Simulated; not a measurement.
System: Pd, space group Fd-3m (No. 227).

Starting cell:
```cif
data_structure
_symmetry_space_group_name_H-M 'P 1'
_symmetry_Int_Tables_number 1
_cell_length_a 3.9727
_cell_length_b 3.9727
_cell_length_c 3.9727
_cell_angle_alpha 60.000
_cell_angle_beta 60.000
_cell_angle_gamma 60.000
_cell_volume 44.34
loop_
_atom_site_label
_atom_site_type_symbol
_atom_site_fract_x
_atom_site_fract_y
_atom_site_fract_z
_atom_site_occupancy
Pd1 Pd 0.12500 0.12500 0.12500 1
Pd2 Pd 0.87500 0.87500 0.87500 1
```

One of the inputs:
```
crystal:
  lattice:
    - [0.0, 2.7711686051, 2.7711686051]
    - [2.7711686051, 0.0, 2.7711686051]
    - [2.7711686051, 2.7711686051, 0.0]
  atoms:
    - { symbol: Pd, position: [0.125, 0.125, 0.125] }
    - { symbol: Pd, position: [0.875, 0.875, 0.875] }
hamiltonian:
  xc: lda
  pseudopotentials:
    kind: paw
    paw:
      Pd: "pseudopotentials/Pd.paw"
basis:
  ecutwfc: 420
  fft_grid_basis: typed
kpoints:
  mp_grid: { grid: [11, 11, 11], shift: [0, 0, 0] }
magnetization:
  spin_polarized: false
scf:
  occupations: { method: fermi_dirac, width: 0.1 }
  lower_state_search: "off"
output:
  stress: true
  write_density: true
  write_potential: true
  elf: true
  volumetric_format: npy
```

Computed with an electronic-structure code: plane-wave DFT, scalar-relativistic PAW made under PBE with cores redone for the functional, no dispersion; the given relaxed cell is scaled uniformly, energy at zero smearing counts from the unscaled cell, pressure at the given Fermi-Dirac smearing is positive in compression. Level: LDA, no spin polarisation.

wave cutoff 420 eV; smearing width 0.1 eV; k mesh 11×11×11.

V(given) is 22.17 Å³/atom.

Describe the result: the energy change per atom and pressure against V/V(given). The V/V(given) takes the values 0.88, 0.92, 0.96, 1.00, 1.04, 1.08, 1.12.

A third-order Birch–Murnaghan fit gives V0 = 22.11 Å³/atom, B0 = 95.8 GPa and B′ = 5.5. The energy change per atom is 120 meV at V/V(given) 0.88 and 78 meV at 1.12; the lowest computed point is at V/V(given) 1.00 (0 meV), and no other minimum shows. The pressure falls from 17.23 GPa at V/V(given) 0.88 to −8.01 GPa at 1.12, and changes sign near 1.00.

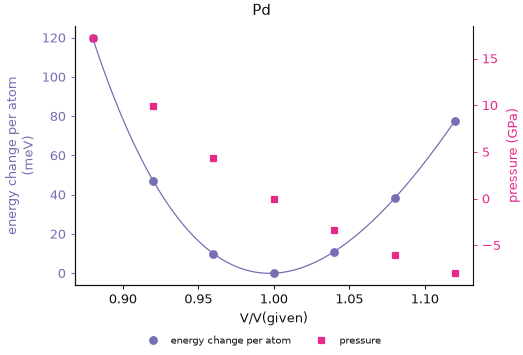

Timing: 7 timed runs behind this (inputs of 2 atoms) needed 1 to 1.6 s of wall time each (median 1.2 s), on 2 threads (processor not recorded). The program was a development build.
